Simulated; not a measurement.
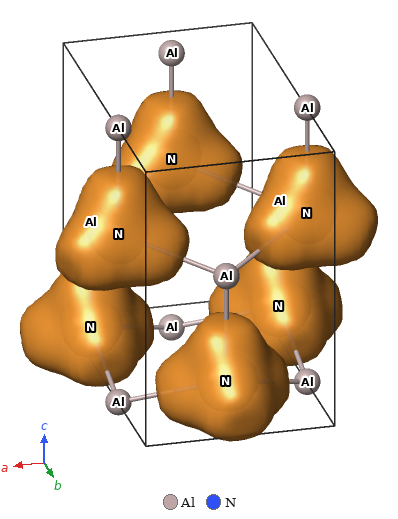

Figure 1: AlN. Isosurface of the ELF at 0.75 (orange), seen at an oblique angle. Only the valence region is drawn (cores and ρ < 0.01 e/Å³ removed). Sticks mark near contacts.

Space group Cmc2₁; started from the wurtzite prototype, which need not be the ambient phase; changed on purpose from its base cell (uniaxial x strain +4.0%); computed pressure about −9 GPa in this cell.

Computed with DFT, HSE06, plane waves, PAW.

**Identify the bonds, lone pairs and shells in this picture.**

At this value the surface marks out four regions on N in which the atom's valence shell and bonds are merged, counted in one cell of 8 atoms. Any copies at cell faces, edges or corners count once.

Values along some short contacts:
Al–N (1.91 Å): the ELF peaks at about 0.90 between the atoms: a shared but strongly polarised pair.

**Does the calculation make it a metal, or give it a gap?**

It is gapped, with a Kohn–Sham gap of 5.1 eV on the k-point mesh (the band edges may lie off the mesh, which would make the gap smaller).

Run time: the HSE06 single point behind this (4 atoms in its input) needed 2.2 min of wall time on 4 threads of AMD EPYC (Zen 3), with a peak memory of 1 GiB. The host was shared with other jobs. The program was a development build.
